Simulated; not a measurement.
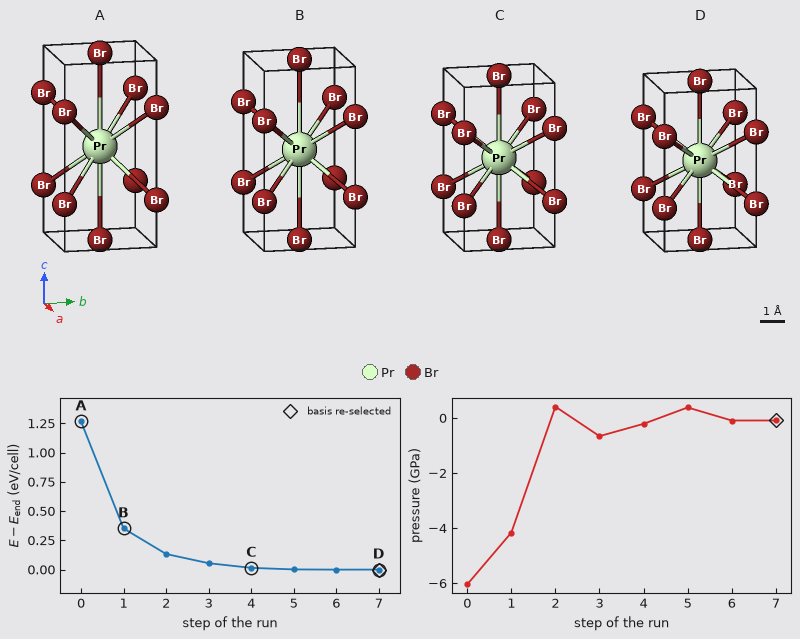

Frames of a relaxation of a crystal of PrBr₃ (a generated structure, set up in P4/mmm) (coarse preliminary run), marked on the history of the run. A ball-and-stick model of the cell of the calculation, seen slightly off an axis.

Theory: DFT PBE, scalar-relativistic, plane waves, PAW; 4f electrons in the core of a trivalent norm-conserving potential. (plane-wave cutoff 660 eV; k-point mesh 4 × 4 × 2; occupations gaussian; smearing width 0.1 eV; no spin polarisation; cell and atoms relaxed; force threshold 0.04 eV/Å; at most 70 steps)

> What happens along the run?

Over 6 accepted moves (7 points after the start) the energy falls by 1.266 eV per cell of the calculation. Largest force component: 2 eV/Å at the start, 0.035 eV/Å at the end. Pressure: −6.04 GPa at the start and −0.09 GPa at the end. The SCF was repeated once at an unchanged geometry on a basis and grid sized afresh for the cell, which shifted the energy by 0.3 meV per cell of the calculation at most. The largest moves relative to the cell, 0.15 Å, are those of Br atoms. Pr stays in place. The volume changes by −15.5 %, with a = b 4.005 → 3.997 Å (−0.2 %), c 8.116 → 6.886 Å (−15.2 %). Among the contacts that change: Br–Br 4.016 → 3.118 Å, Br–Pr 4.058 → 3.443 Å, Br–Pr 3.472 → 3.228 Å. Among the angles between lasting bonds that change: Pr–Br–Pr 109.3° → 122.2°, Pr–Br–Pr 70.5° → 76.5°. The space group stays P4/mmm (No. 123). Cost: 47 s on 1 thread of Intel(R) Xeon(R) Processor @ 2.70GHz, with other jobs on the host, peak memory 0.44 GiB. Energy changes below include the shifts from bases selected anew. From step 0 to 1: Br atoms move most (0.19 Å), volume −5.4 %, energy −0.915 eV per cell of the calculation. From step 1 to 4: volume −10.2 %, energy −0.337 eV per cell of the calculation. From step 4 to 7: Br atoms move most (0.02 Å), volume −0.5 %, energy −14.9 meV per cell of the calculation.

```tsv
step	E − E(0), meV/atom	largest force component, eV/Å	pressure, GPa	volume, Å³/atom	note
0	0.00	2.0481	-6.04	32.543	
1	-228.66	0.9843	-4.16	30.800	
2	-283.26	0.8851	0.41	28.347	
3	-302.98	0.0903	-0.66	28.276	
4	-312.90	0.0629	-0.21	27.648	
5	-316.26	0.0586	0.38	27.154	
6	-316.69	0.0347	-0.09	27.501	
7	-316.62	0.0347	-0.09	27.501	same geometry, new basis
```

Limits of the set-up: the k-point mesh may be coarse for a cell with partly filled bands.
